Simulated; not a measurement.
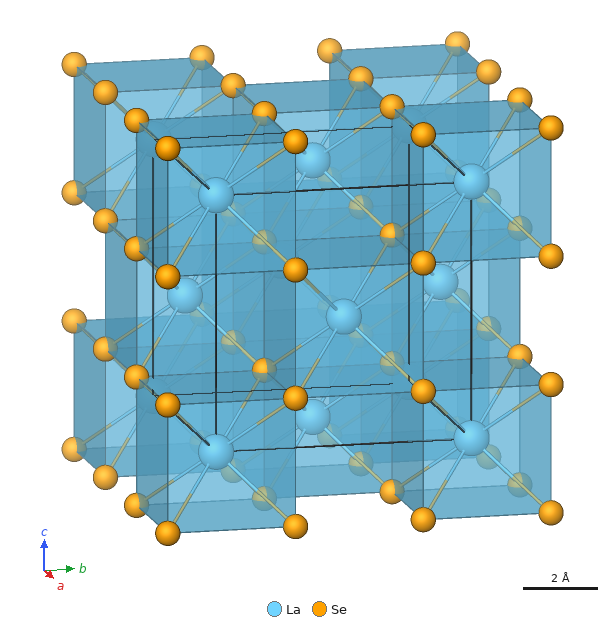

Polyhedral representation of a periodic structure, projected slightly off an axis. The edges of the conventional unit cell are marked. Some atoms of the next cells are drawn as well.

LaSe₂, fluorite (CaF₂ type), space group Fm-3m (No. 225), a = 7.143 Å, b = 7.143 Å, c = 7.143 Å, α = 90.00°, β = 90.00°, γ = 90.00°. Source of the structure: a structure type filled with these elements by a generator (whether the compound takes this form wasn't checked). Earlier steps of the study may have refined or changed the cell and positions. It went into a calculation with the program.

This one geometry was computed with an electronic-structure code (DFT, plane waves, PAW) at five levels of theory: LDA, r2SCAN, PBEsol, PBE and PBE with spin-orbit coupling.

### Which level gives the highest pressure at this volume, and what does that say about its equilibrium volume?

Highest: r2SCAN (-0.2 GPa), PBE (0.0 GPa) and PBE with spin-orbit coupling (0.0 GPa), which points to the largest equilibrium volume. Lowest, with the smallest volume: LDA (-4.0 GPa). Levels within 0.5 GPa of each other can't be told apart.

### How does the band gap change with the level of theory?

All levels give a metal.

### Collect the results in a table.

| level | cutoff (eV) | k-mesh of the run's cell | gap (eV) | pressure (GPa) |
| --- | --- | --- | --- | --- |
| LDA | 420 | 8×8×8 | metal | -4.0 |
| r2SCAN | 500 | 8×8×8 | metal | -0.2 |
| PBEsol | 420 | 8×8×8 | metal | -2.6 |
| PBE | 420 | 8×8×8 | metal | 0.0 |
| PBE with spin-orbit coupling | 420 | 8×8×8 | metal | 0.0 |

Gaps are taken on the k-mesh, the band path or extra points of each run.

Wall-clock times with 3 atoms in the input: LDA single point, 2.9 s; PBEsol single point, 3.4 s; r2SCAN single point, 7.5 s; PBE single point, 14 s; PBE single point with spin-orbit coupling, 24 s. They ran on 2 threads of Arm Neoverse V1. Launch command: `dft run input.yaml --threads 2 --pin off --max-ram 2662MiB --backend cpu --events-out ev --progress --plain --runs-dir out`. The times give a sense of scale, and aren't a controlled comparison. The hosts were shared, and the program was a development build.
